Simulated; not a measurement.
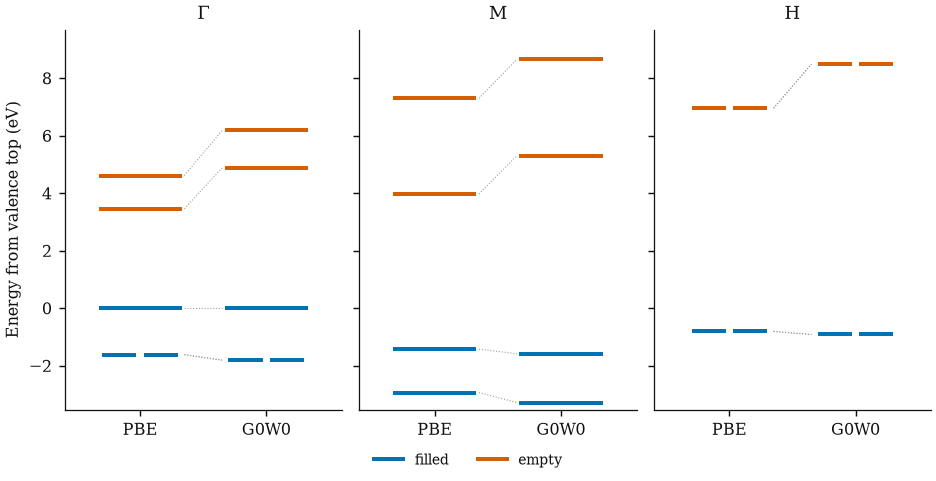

Levels at Γ, M and H in PBE and in G0W0, each set counted from its own valence top. Degenerate partners of corrected states are drawn at the same energy.

System: AlN, space group P6_3/mmc (No. 194), 4 atoms in the cell, relaxed with r2SCAN; a = 3.292 Å, c = 4.137 Å (hexagonal axes). Starting point: PBE, built-in PAW set, no spin polarisation, no spin-orbit coupling, 6×6×4 k mesh, 420 eV cutoff, fixed occupations. Many-body step: G0W0 with empty bands 115, screening cutoff 120 eV and frequency treatment contour deformation.

By how much does the gap open?

Answer. Over the k points that were corrected, the smallest gap goes from 3.46 eV in PBE (direct at Γ) to 4.88 eV in G0W0 (direct at Γ), a change of +1.42 eV (+41 %).

What are the quasiparticle weights at the band edges?

Answer. The quasiparticle weight (renormalisation factor) lies between 0.79 and 0.83 for the top filled and first empty levels.

Is the correction a rigid shift of the empty levels?

Answer. Counted from the valence top, the lowest empty level moves by +1.42 eV at Γ, +1.33 eV at M and +1.53 eV at H; over the 9 points that were corrected the shifts run from +1.33 to +1.53 eV: a spread of 0.20 eV on a mean of 1.42 eV, so one scissor shift describes this level only roughly. The top filled level also moves against the valence top, by −0.24 eV at (0.00, 0.33, −0.50).

```csv
k point,PBE direct gap (eV),G0W0 direct gap (eV)
Γ,3.46,4.88
M,5.40,6.89
H,7.77,9.40
```

The usual form of AlN is wurtzite. Bands, cutoffs and mesh are finite, so these values aren't at the basis limit.

The run behind this (4 atoms in its input) took 50 s of wall time on 2 threads of Arm Neoverse N1. The command was `dft run input.yaml --threads 2 --pin off --max-ram 2211MiB --backend cpu --events-out ev --progress --plain --runs-dir out`. The host was shared, so the time is rough. The program was a development build.
